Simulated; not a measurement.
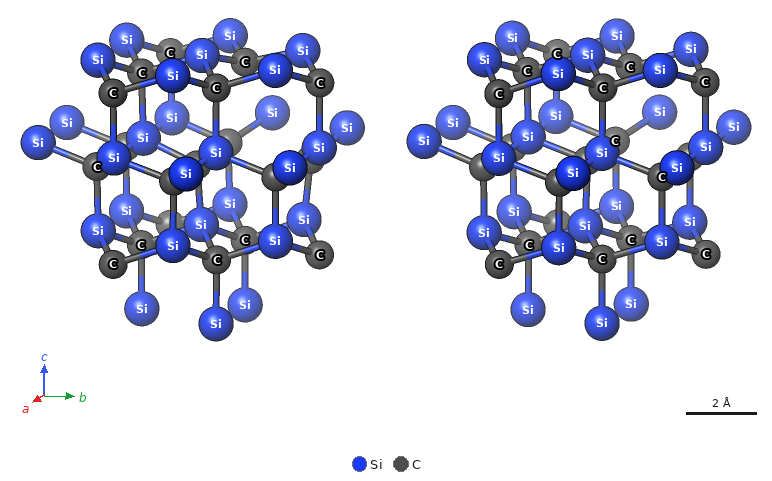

Two geometries of a defect cell of composition Si₄₇C₄₈ (cell charge −4), drawn at one scale. One is the start of a relaxation, the other its converged end. Style: ball-and-stick. Shown: the atoms within 5.0 Å of the atom that moves most (axes of the cell of the calculation (origin shifted)), slightly off an axis.

These are results of DFT, PBEsol, PAW, plane waves, not measurements. Set-up: plane-wave cutoff 420 eV; k-point mesh 1 × 1 × 1; mesh shifted by (0.25, 0.25, 0.25); no spin polarisation; atoms relaxed in a fixed cell; force threshold 0.03 eV/Å; at most 80 steps.

Q: Which geometry has the lower energy?

A: The left one is the relaxed one. The atom that moves furthest is a C atom (0.22 Å along [2 −1 −1]). Largest moves by element: C 0.22 Å, Si 0.08 Å. The cell doesn't change. Among the contacts that change: C–Si 1.934 → 1.782 Å, C–Si 1.910 → 1.784 Å, C–Si 1.889 → 1.777 Å, C–Si 1.816 → 1.922 Å. Bond angles that change, for instance: C–Si–C 107.5° → 117.6°, Si–C–Si 106.4° → 114.1°, Si–C–Si 107.5° → 114.7°. Over 4 geometry steps the energy falls by 3.403 eV per cell of the calculation. Largest force component: 3.3 eV/Å at the start, 0.025 eV/Å at the end.

Limits of the set-up: the cell is charged, on a uniform background, and energies carry no finite-size correction.

Cost: the PBEsol relaxation behind this (95 atoms in its input) took 3.7 s (wall time) on one NVIDIA GB200 GPU, with 8 threads of Arm Neoverse V2. Launch command: `dft run in.yaml --threads 8 --pin off --max-ram 118750MiB --runs-dir r --events-out ev --progress --plain --backend cuda --devices 0, --max-vram 170GiB`. The host was shared, and the program was a development build.
